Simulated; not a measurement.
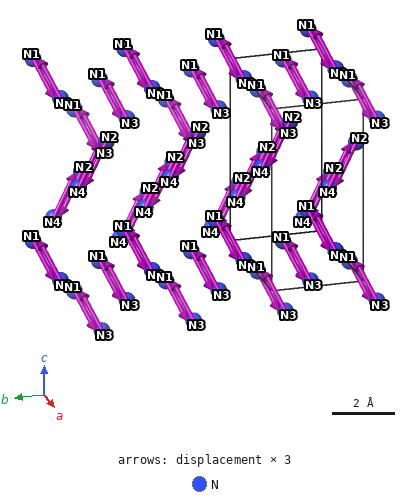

A relaxation of a crystal of N (built on the iodine_64 type) (coarse preliminary run). The starting structure is drawn; purple arrows show the displacements (the part carried along by the change of the cell is left out), 3 times their true length.

Style: ball-and-stick. Shown: the conventional cell (2 times the calculation's cell), repeated 1 × 3 × 1 with one cell outlined, from a free direction. Lengths and directions refer to the drawn axes.

Case: iodine type (Cmce, No. 64).

Computed with DFT PBE, scalar-relativistic, plane waves, PAW. Set-up: plane-wave cutoff 420 eV; k-point mesh 6 × 6 × 4; occupations gaussian; smearing width 0.1 eV; no spin polarisation; cell and atoms relaxed; force threshold 0.04 eV/Å; at most 70 steps.

Question: What happened in the run?

Answer: The largest moves relative to the cell, 0.55 Å, are those of N1, N2, N3 and N4. N3 goes along [0 1 1]. Cell: a 4.734 → 6.408 Å (+35.4 %), b 3.129 → 4.268 Å (+36.4 %), c 6.381 → 7.532 Å (+18.0 %). Volume +118.0 %. Among the contacts that change: N1–N3 1.764 → 1.102 Å. The space group stays Cmce (No. 64). The energy falls by 16.914 eV per cell of the calculation in 16 accepted moves (21 points after the start). The largest force component goes from 6.1 to 0.012 eV/Å. The pressure goes from −32.36 to 0.23 GPa. The line search rejected the trial step at point 19 of the run, counted from 0. At 4 points the geometry stayed and the basis and grid were re-selected for the new cell (energy shift of 0.242 eV per cell of the calculation at most each time).

The PBE cell relaxation behind this (4 atoms in its input) took 49 s of wall time on one thread (processor not recorded). The program was a development build.
